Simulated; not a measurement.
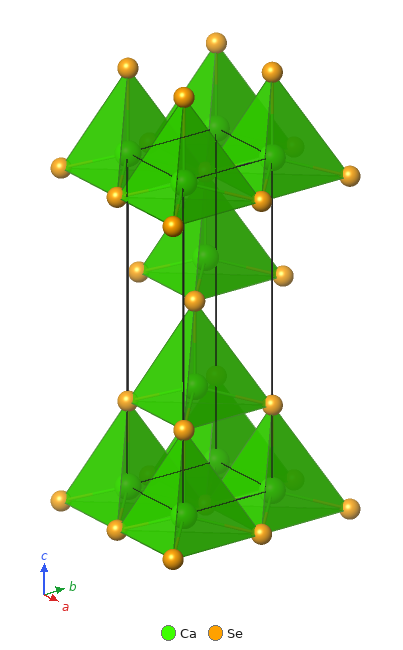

A polyhedral rendering, viewed slightly off an axis. The conventional unit cell is drawn as a box. Some neighbours outside the box are added.

CaSe, space group R3m (No. 160), a = 4.733 Å, b = 4.733 Å, c = 11.090 Å, α = 90.00°, β = 90.00°, γ = 120.00°. Provenance: a structure type filled with these elements by a generator (whether the compound takes this form wasn't checked). The cell was then strained or its atoms displaced on purpose. The program was used for an electronic-structure calculation on it.

This one geometry was computed with an electronic-structure code (DFT, plane waves, PAW) at three levels of theory: PBE, HSE06 and r2SCAN. It was relaxed with r2SCAN and then strained.

How does the band gap change with the level of theory?

Answer. PBE: a gap of 3.09 eV, indirect; r2SCAN: a gap of 3.58 eV, indirect; HSE06: a gap of 3.97 eV, indirect, though the smallest direct gap is only 6 meV larger.

Collect the results in a table.

Answer.
| level | cutoff (eV) | k-mesh of the run's cell | gap (eV) | pressure (GPa) |
| --- | --- | --- | --- | --- |
| PBE | 420 | 6×6×6 | 3.09 | -0.2 |
| HSE06 | 420 | 4×4×4 | 3.97 | -0.3 |
| r2SCAN | 500 | 6×6×6 | 3.58 | -0.6 |

Gaps are taken on the k-mesh, the band path or extra points of each run.

Wall time of the runs with 2 atoms in the input: PBE single point, 2.3 s; r2SCAN single point, 5.6 s; HSE06 single point, 35 s. They ran on 4 threads (processor not recorded). This isn't a like-for-like benchmark. The program was a development build.
